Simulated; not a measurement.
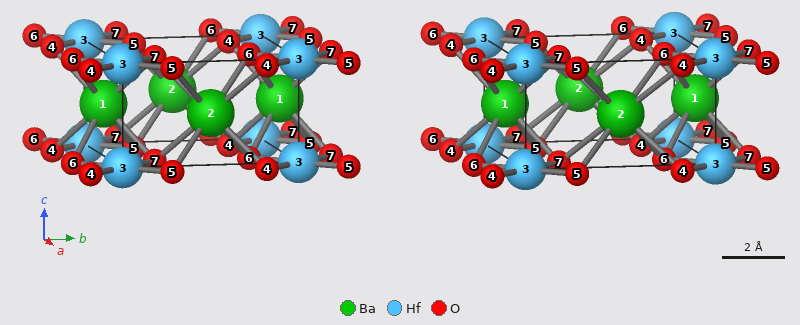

Two geometries of crystalline Ba2HfO4 (built on the K2PdCl4-123 type type), drawn at one scale. One is the start of a relaxation, the other its converged end. Style: ball-and-stick. Shown: the cell of the calculation, slightly off an axis.

The calculation used DFT, PBEsol, plane waves, PAW. Settings: plane-wave cutoff 420 eV; k-point mesh 4 × 4 × 6; occupations fermi dirac; smearing width 0.03 eV; no spin polarisation; cell and atoms relaxed; force threshold 0.01 eV/Å; at most 120 steps.

Which of the two is the end point?

The right one is the relaxed one. The energy falls by 1.027 eV per cell of the calculation in 5 accepted moves (8 points after the start). Largest force component: 0.95 eV/Å at the start, 0.0013 eV/Å at the end. The pressure goes from 17.65 to 0.01 GPa. The line search rejected the trial step at point 2 of the run, counted from 0. The SCF was repeated twice at an unchanged geometry on a basis and grid sized afresh for the cell, which shifted the energy by 0.118 eV per cell of the calculation at most. The largest moves relative to the cell, 0.083 Å, are those of O4, O5, O6 and O7. O6 goes along [1 1 0]. Ba and Hf stay in place. The volume changes by +18.3 %, with a = b 5.869 → 6.330 Å (+7.9 %), c 3.406 → 3.465 Å (+1.7 %). Among the contacts that change: Ba1–Hf3 3.393 → 3.608 Å, Ba1–O4 2.689 → 2.841 Å, Hf3–O4 1.927 → 1.996 Å, Ba1–Ba1 3.406 → 3.465 Å. Among the angles between lasting bonds that change: Ba1–O6–Ba2 173.7° → 170.2°, Ba1–O6–Ba1 78.6° → 75.2°, Ba1–O6–Ba2 101.0° → 104.0°. The space group stays P4/mmm (No. 123). The run took 24 s on 4 threads of Arm Neoverse V2 (shared host), peak memory 0.57 GiB.
